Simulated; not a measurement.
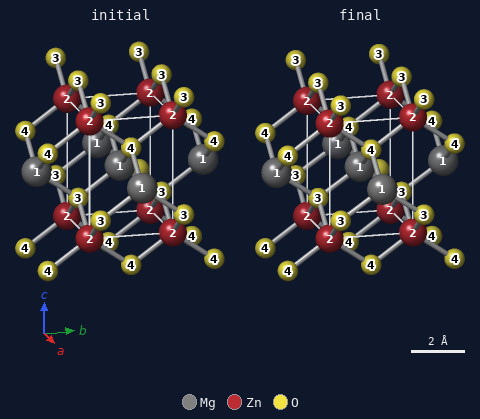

The structure of solid MgZnO2 (a generated structure, set up in P-4m2) before (left) and after (right) a relaxation, at one scale.

Style: ball-and-stick. Shown: the cell of the calculation, slightly off an axis.

Method: DFT PBE, scalar-relativistic, plane waves, PAW; settings changed.

Input file:
```yaml
crystal:
  lattice:
    - [3.27733081, 0.0, 0.0]
    - [0.0, 3.27733081, 0.0]
    - [0.0, 0.0, 4.63484568]
  atoms:
    - { symbol: Mg, position: [0.5, 0.5, 0.5] }
    - { symbol: Zn, position: [0.0, 0.0, 0.0] }
    - { symbol: O, position: [0.5, 0.0, 0.25] }
    - { symbol: O, position: [0.0, 0.5, 0.75] }
basis:
  ecutwfc: 420
kpoints:
  mp_grid: { grid: [8, 8, 6] }
hamiltonian:
  xc: pbe
scf:
  occupations: { method: methfessel_paxton, width: 0.025 }
output:
  forces: true
  eigenvalues: true
  stress: true
relax:
  adjacent_minimum: "off"
  f_tol: 0.01
  max_steps: 80
  cell: { stress_tol: 0.05 }
```

Run as
```bash
dft run input.yaml --threads 1 --pin off --max-ram 2560MiB --backend cpu --events-out ev --progress --plain --runs-dir out
```

### Summarise the run.

The energy falls by 11.1 meV per cell of the calculation in 4 accepted moves (6 points after the start). Largest force component: 0.27 eV/Å at the start, 0.0045 eV/Å at the end. Pressure: −1.76 GPa at the start and 0.02 GPa at the end. The SCF was repeated twice at an unchanged geometry on a basis and grid sized afresh for the cell, which shifted the energy by 2.4 meV per cell of the calculation at most. The largest moves relative to the cell, 0.018 Å, are those of O3 and O4. O3 goes along +c. Mg and Zn stay in place. The drawn cell changes as follows: a = b 3.277 → 3.281 Å (+0.1 %), c 4.635 → 4.550 Å (−1.8 %); the volume changes by −1.6 %. Some distances before and after: Mg1–O3 2.007 → 1.986 Å. The space group stays P-4m2 (No. 115).

Timing: the run behind this (4 atoms in its input) took 74 s (wall time) on one thread of Intel Xeon at 2.7 GHz, with a peak memory of 0.41 GiB. The host was shared, and the program was a development build.
